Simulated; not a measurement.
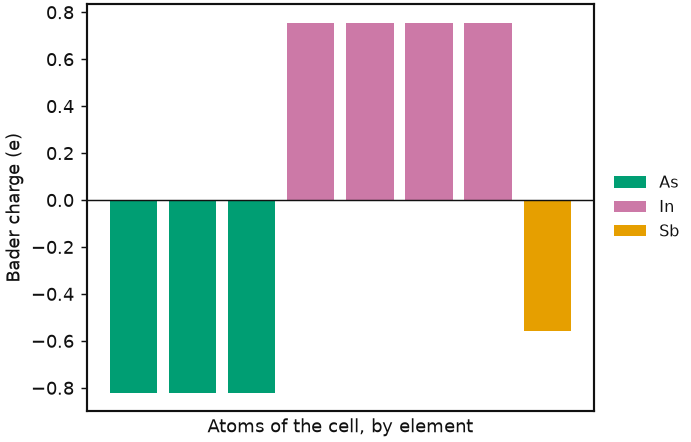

Bader charges of the atoms (positive: electrons lost).

Calculation on In4SbAs3, space group P-43m, 8 atoms in the cell.

Level of theory: DFT r2SCAN, scalar-relativistic, plane waves, PAW, no spin polarisation, 6×6×6 k mesh, 500 eV cutoff, Gaussian smearing of 0.1 eV.

**What are the charges by element?**

The Bader charges are In +0.75 e, Sb −0.56 e and As −0.82 e. Summed over the cell, In gives up most (3.0 e) and As takes most (2.5 e).

The structure is an invented one, so it need not be a known or stable phase.

The r2SCAN single point behind this (8 atoms in its input) took 3.2 min (wall time) on 4 threads of Arm Neoverse N1, with a peak memory of 2 GiB. The host was shared, and the program was a development build.
